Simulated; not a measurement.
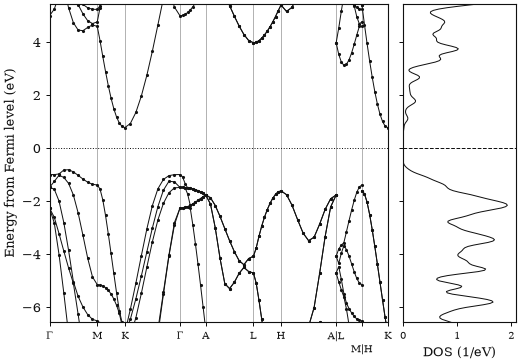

Band structure and density of states. Energies are counted from the Fermi level. The curve is built from the levels of the k mesh with Gaussians 0.3 eV wide, which also blur the band edges.

> Which of these calculations gave it?
A. BN, space group P6_3/mmc, 4 atoms in the cell, NiAs type; PBE
B. LaN, space group I-4m2 (No. 119), 2 atoms in the cell, zincblende type, uniaxial (x) strain +5.7%; PBE
C. ZrO$_{2}$, space group Fm-3m (No. 225), 3 atoms in the cell, fluorite type, hydrostatic strain −5.0%; r2SCAN

A. A semiconductor. The gap along this path is 1.59 eV and indirect, from the valence-band top between Γ and M to the conduction-band bottom at K; the smallest direct gap is 5.41 eV, between M and K. The direct gaps are 5.99 eV at Γ, 8.05 eV at L and 5.98 eV at M. A hexagonal (primitive) lattice: the path Γ–M–K–Γ–A–L–H–A|L–M|H–K runs through the special points of its Brillouin zone.

DFT, PBE, plane waves, PAW, no spin polarisation, 12×12×6 k mesh, 420 eV cutoff, Fermi-Dirac smearing of 0.02 eV.

Wall times: PBE band structure (4 atoms), 0.61 s on 4 threads of Arm Neoverse V2; r2SCAN single point (3 atoms), 1.4 s on 2 threads of Intel Xeon 6975P-C (Granite Rapids); PBE single point (2 atoms), 1.7 s on 4 threads of Arm Neoverse V1. Each time covers all that its run computed. The hosts were shared, so the times are rough. The program was a development build.
